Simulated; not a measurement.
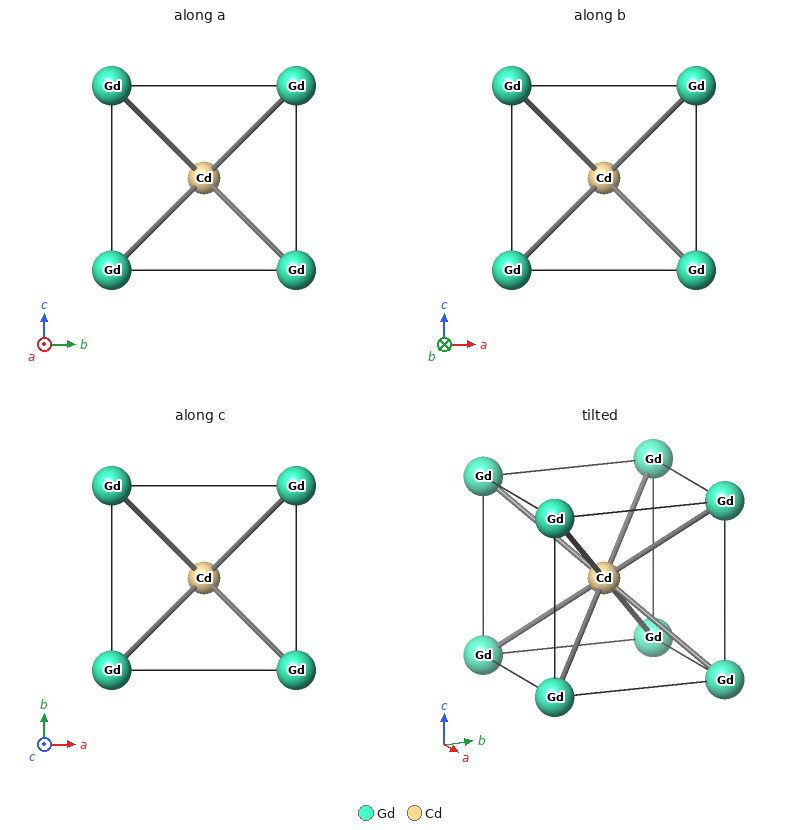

Ball-and-stick representation of a periodic structure, projected along the a axis, along the b axis, along the c axis and slightly off an axis. Atoms at the boundary of the conventional unit cell (the box) are drawn once for each face, edge or corner they touch.

Lattice parameters: a = 3.7603 Å, b = 3.7603 Å, c = 3.7603 Å, α = 90.000°, β = 90.000°, γ = 90.000°.

Question: Reconstruct the structure as a CIF in P1 with every atom of the cell.

Answer:
```cif
data_structure
_symmetry_space_group_name_H-M 'P 1'
_symmetry_Int_Tables_number 1
_cell_length_a 3.7603
_cell_length_b 3.7603
_cell_length_c 3.7603
_cell_angle_alpha 90.000
_cell_angle_beta 90.000
_cell_angle_gamma 90.000
_cell_volume 53.17
loop_
_atom_site_label
_atom_site_type_symbol
_atom_site_fract_x
_atom_site_fract_y
_atom_site_fract_z
_atom_site_occupancy
Gd1 Gd 0.0000 0.0000 0.0000 1
Cd1 Cd 0.5000 0.5000 0.5000 1
```

It goes back to a structure type filled with these elements by a generator (whether the compound takes this form wasn't checked). The cell was then strained or its atoms displaced on purpose. It went into a calculation with the program.

Run time: the PBE+U single point behind this (2 atoms in its input) took 6.4 s of wall time on 2 threads of Arm Neoverse V2, with a peak memory of 0.43 GiB. Launch command: `dft run input.yaml --threads 2 --pin off --max-ram 2662MiB --backend cpu --events-out ev --progress --plain --runs-dir out`. The host was shared, and the program was a development build.
